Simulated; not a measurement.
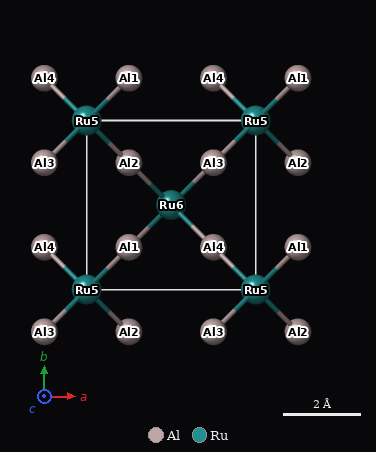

Starting structure of a crystal of Al$_{2}$Ru (built on the cuprite type) (coarse preliminary run). A ball-and-stick model of the cell of the calculation, seen along the c axis.

Case: cuprite type (Pn-3m, No. 224).

Level of theory: DFT r2SCAN, scalar-relativistic, plane waves, PAW.

The input:
```yaml
crystal:
  lattice:
    - [4.4430100874, 0.0, 0.0]
    - [0.0, 4.4430100874, 0.0]
    - [0.0, 0.0, 4.4430100874]
  atoms:
    - { symbol: Al, position: [0.25, 0.25, 0.25] }
    - { symbol: Al, position: [0.25, 0.75, 0.75] }
    - { symbol: Al, position: [0.75, 0.75, 0.25] }
    - { symbol: Al, position: [0.75, 0.25, 0.75] }
    - { symbol: Ru, position: [0.0, 0.0, 0.0] }
    - { symbol: Ru, position: [0.5, 0.5, 0.5] }
basis:
  ecutwfc: 500
kpoints:
  mp_grid: { grid: [4, 4, 4] }
hamiltonian:
  xc: r2scan
scf:
  occupations: { method: gaussian, width: 0.1 }
  lower_state_search: "off"
output:
  forces: true
  stress: true
  eigenvalues: true
relax:
  adjacent_minimum: "off"
  f_tol: 0.04
  max_steps: 70
  cell: { stress_tol: 0.4 }
```

Launched with:
```bash
dft run input.yaml --threads 1 --pin off --max-ram 3072MiB --backend cpu --events-out ev --progress --plain --runs-dir out
```

Q: What does the optimiser find from here?

A: The energy falls by 11.806 eV per cell of the calculation in 5 accepted moves (7 points after the start). All forces vanish by symmetry, so only the cell relaxes. The pressure goes from 91.68 to 0.09 GPa. The SCF was repeated twice at an unchanged geometry on a basis and grid sized afresh for the cell, which shifted the energy by 58.1 meV per cell of the calculation at most. The atoms keep their places relative to the cell (all moves are under 0.005 Å). The drawn cell changes as follows: a = b = c 4.443 → 5.326 Å (+19.9 %); the volume changes by +72.2 %. Near-neighbour distances that change, for instance: Al1–Ru5 1.924 → 2.306 Å. The space group stays Pn-3m (No. 224).

Step by step:

```csv
step,"E − E(0), meV/atom","pressure, GPa","volume, Å³/atom",note
0,0.00,91.68,14.618,
1,-979.61,51.96,16.862,
2,-1565.29,26.71,19.324,
3,-1868.34,10.65,22.028,
4,-1957.80,-0.11,25.038,
5,-1967.49,0.43,25.038,"same geometry, new basis"
6,-1967.68,0.09,25.173,
7,-1967.70,0.09,25.173,"same geometry, new basis"
```

Final geometry:

```
CELL_PARAMETERS angstrom
5.32555 0.00000 0.00000
0.00000 5.32555 0.00000
0.00000 0.00000 5.32555
ATOMIC_POSITIONS crystal
Al 0.25000 0.25000 0.25000
Al 0.25000 0.75000 0.75000
Al 0.75000 0.75000 0.25000
Al 0.75000 0.25000 0.75000
Ru 0.00000 0.00000 0.00000
Ru 0.50000 0.50000 0.50000
```

After the run, drawn alike:

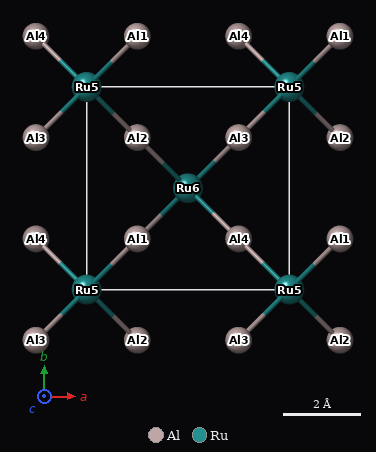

Cost: the r2SCAN cell relaxation behind this (6 atoms in its input) took 53 s on one thread of Arm Neoverse V1, with a peak memory of 0.66 GiB. The host was shared, so the time is rough. The program was a development build.
